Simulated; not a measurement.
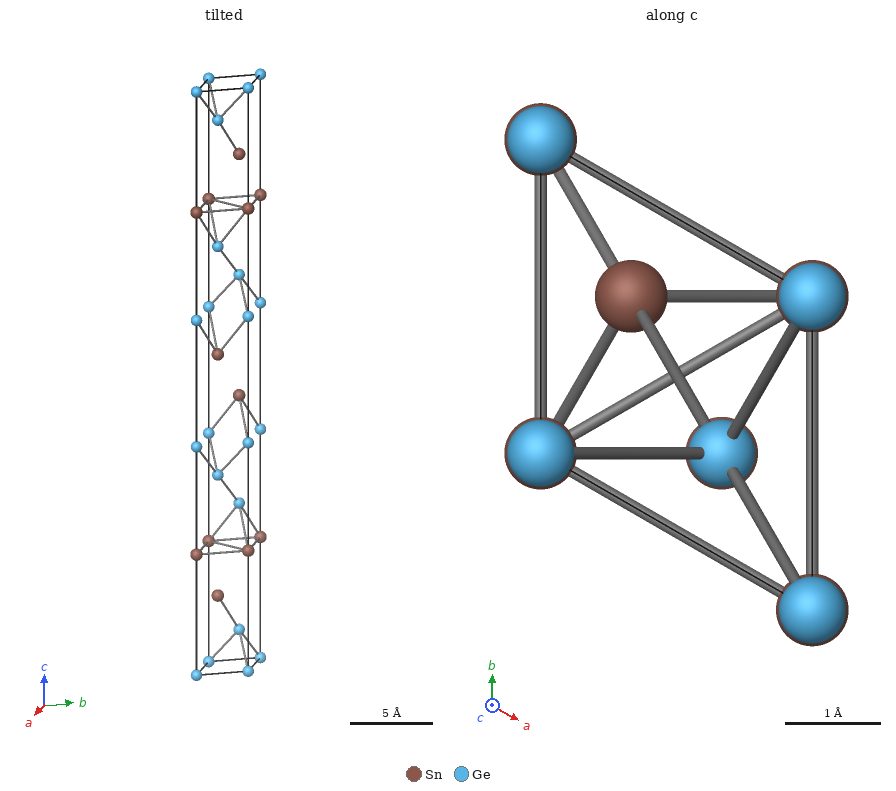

The figure gives a ball-and-stick picture of the atoms, viewed slightly off an axis and along the c axis. The frame is the conventional unit cell; atoms at its boundary are shown with their periodic copies. Cell: a = 3.30 Å, b = 3.30 Å, c = 36.88 Å, α = 90.00°, β = 90.00°, γ = 120.00°.

The structure comes from a structure type filled with these elements by a generator (whether the compound takes this form wasn't checked). Earlier steps of the study may have refined or changed the cell and positions. It was the input of a calculation with the program.

> Summary of the structure:

The formula is Sn₂Ge₃. Its lattice is rhombohedral (trigonal R), its space group R-3m (No. 166). Content of the cell: 6 Sn, 9 Ge (Z = 3). Numbers of contacts at bonding distance: Sn 9 and Ge 6.

The calculation used DFT PBE, scalar-relativistic, plane waves, PAW, with a cutoff energy of 420 eV, k-points about 0.18 Å⁻¹ apart, Gaussian smearing of 0.1 eV, no spin polarisation.

> Is the electronic structure metallic or gapped?

No gap: in this calculation bands cross the Fermi level.

> State the Bader charges by element.

Sn +0.07 e; Ge -0.07 to -0.01 e.

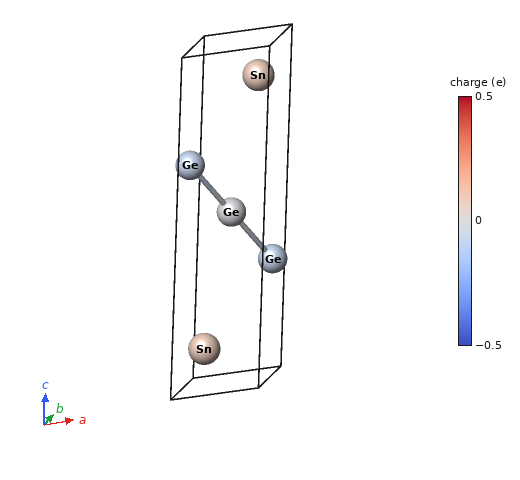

The atoms coloured by those charges. The run's cell of 5 atoms is drawn in a reduced setting, so axes and origin can differ from the first picture.

> Can this geometry be taken as optimised?

Yes. All forces vanish to within 0.01 eV/Å. The pressure is 0.0 GPa, close to zero.

The PBE single point behind this (5 atoms in its input) took 58 s on one thread of AMD EPYC 9B45 (Zen 5), with a peak memory of 1.4 GiB. Command: `dft run input.yaml --threads 1 --pin off --max-ram 2560MiB --backend cpu --events-out ev --progress --plain --runs-dir out`. The host was shared with other jobs. The program was a development build.
